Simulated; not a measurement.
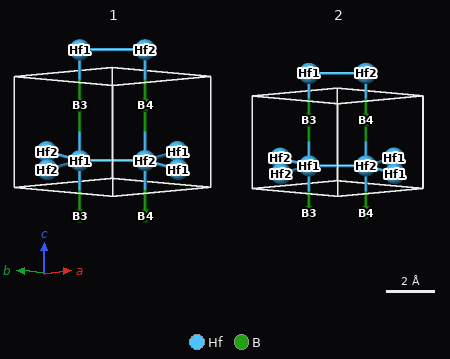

Two geometries of crystalline HfB (a generated structure, set up in P6mm) (coarse preliminary run), drawn at one scale. One is the start of a relaxation, the other its converged end. Style: ball-and-stick. Shown: the cell of the calculation, from a free direction.

Method: DFT PBE, scalar-relativistic, plane waves, PAW. Set-up: plane-wave cutoff 420 eV; k-point mesh 6 × 6 × 4; occupations gaussian; smearing width 0.1 eV; no spin polarisation; cell and atoms relaxed; force threshold 0.04 eV/Å; at most 70 steps.

### Which of the two is the end point?

Structure 1 is the relaxed one. After 8 accepted moves (10 points after the start) the energy has fallen by 1163 meV per atom. Largest force component: 0.96 eV/Å at the start, 0.00044 eV/Å at the end. Pressure: 56.21 GPa at the start and 0.08 GPa at the end. At 2 points the geometry stayed and the basis and grid were re-selected for the new cell (energy shift of 29.5 meV per atom at most each time). The largest moves relative to the cell, 0.013 Å, are those of Hf1, Hf2, B3 and B4. Hf1 goes along −c. By element the largest moves are Hf 0.013 Å, B 0.013 Å. Cell: a = b 4.111 → 4.721 Å (+14.8 %), c 3.908 → 4.680 Å (+19.7 %). Volume +57.9 %. Some distances before and after: Hf1–B3 1.932 → 2.340 Å, Hf1–B3 (another image) 1.977 → 2.340 Å, Hf1–Hf2 2.374 → 2.726 Å. Within 0.06 Å the space group is P6/mmm at the start and P6/mmm at the end; at a tighter tolerance it can be lower.

Limits of the set-up: the k-point mesh may be coarse for a cell with partly filled bands.

The PBE cell relaxation behind this (4 atoms in its input) took 45 s on one thread of Intel Xeon Platinum 8488C (Sapphire Rapids), with a peak memory of 0.39 GiB. The command was `dft run input.yaml --threads 1 --pin off --max-ram 2560MiB --backend cpu --events-out ev --progress --plain --runs-dir out`. The host was shared, so the time is rough. The program was a development build.
